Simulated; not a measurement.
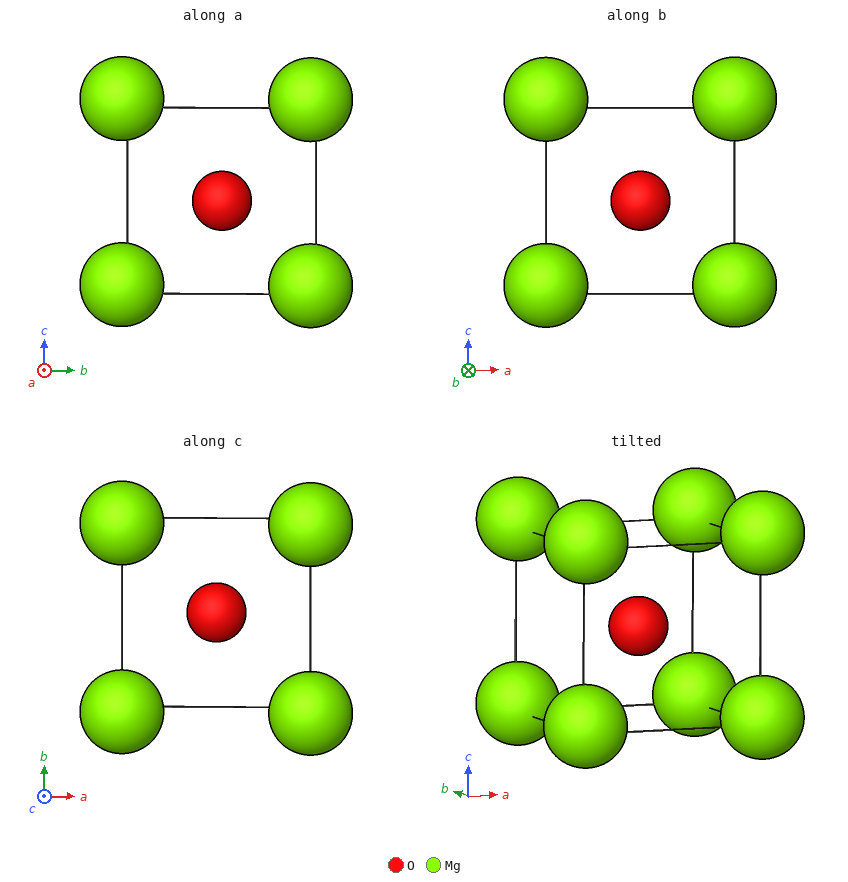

The image is a spheres-only drawing of a crystal, viewed along the a axis, along the b axis, along the c axis and slightly off an axis. The wireframe shows the unit cell.

Lattice parameters: a = 2.9135 Å, b = 2.9137 Å, c = 2.8724 Å, α = 90.346°, β = 89.899°, γ = 90.468°.

### Set out the cell and atoms as a CIF in P1 with every atom of the cell, with free fractional coordinates to two decimals.

```cif
data_structure
_symmetry_space_group_name_H-M 'P 1'
_symmetry_Int_Tables_number 1
_cell_length_a 2.9135
_cell_length_b 2.9137
_cell_length_c 2.8724
_cell_angle_alpha 90.346
_cell_angle_beta 89.899
_cell_angle_gamma 90.468
_cell_volume 24.38
loop_
_atom_site_label
_atom_site_type_symbol
_atom_site_fract_x
_atom_site_fract_y
_atom_site_fract_z
_atom_site_occupancy
O1 O 0.50 0.50 0.50 1
Mg1 Mg 0.00 0.97 0.05 1
```

Note that this is a generated cell, made by substituting some atoms of a known structure, with the atoms shaken, and that it hasn't been relaxed. A calculation with the program used it as input.

At this level of theory the cell isn't at rest (stretched, at -21 GPa), so its distances can differ from those at equilibrium, the more so the softer the solid.

The run behind this (2 atoms in its input, 3 SCF iterations) took 6.3 s (wall time) on 2 threads (processor not recorded). The program was a development build.
